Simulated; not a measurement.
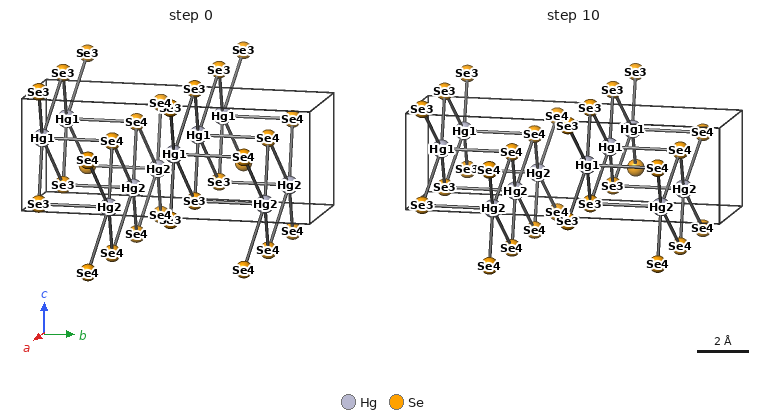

The structure of crystalline HgSe (built on the TlCl-63 type type) before (left) and after (right) a relaxation, at one scale.

Style: ball-and-stick. Shown: the conventional cell (2 times the calculation's cell), repeated 2 × 1 × 1 with one cell outlined, slightly off an axis. Lengths and directions refer to the drawn axes.

Method: DFT, PBEsol, plane waves, PAW. (plane-wave cutoff 420 eV; k-point mesh 6 × 6 × 6; occupations fermi dirac; smearing width 0.03 eV; no spin polarisation; cell and atoms relaxed; force threshold 0.01 eV/Å; at most 120 steps)

> Describe what moved and what it gained.

The largest moves relative to the cell, 0.48 Å, are those of Hg1 and Hg2. Hg2 goes along −b. Largest moves by element: Hg 0.48 Å, Se 0.24 Å. Cell: a 4.136 → 3.845 Å (−7.0 %), b 11.833 → 12.911 Å (+9.1 %), c 4.567 → 3.907 Å (−14.5 %). Volume −13.2 %. Some distances before and after: Hg1–Se3 3.102 → 2.760 Å, Hg1–Se4 2.880 → 2.904 Å. Bond angles that change, for instance: Hg1–Se4–Hg2 96.6° → 83.2°, Se3–Hg2–Se4 83.4° → 96.8°, Hg2–Se4–Hg2 94.8° → 90.1°. The space group stays Cmcm (No. 63). Over 9 accepted moves (10 points after the start) the energy falls by 303 meV per atom. Largest force component: 0.6 eV/Å at the start, 0.00068 eV/Å at the end. The pressure goes from −8.14 to 0.00 GPa. At 1 point the geometry stayed and the basis and grid were re-selected for the new cell (energy shift of 0.5 meV per atom at most each time).

Run time: the PBEsol relaxation behind this (4 atoms in its input) took 41 s of wall time on 2 threads of AMD EPYC 7R13 (Zen 3), with a peak memory of 0.76 GiB. The command was `dft run input.yaml --threads 2 --pin off --max-ram 20275MiB --backend cpu --events-out ev --progress --plain --runs-dir out`. The host was shared, so the time is rough. The program was a development build.
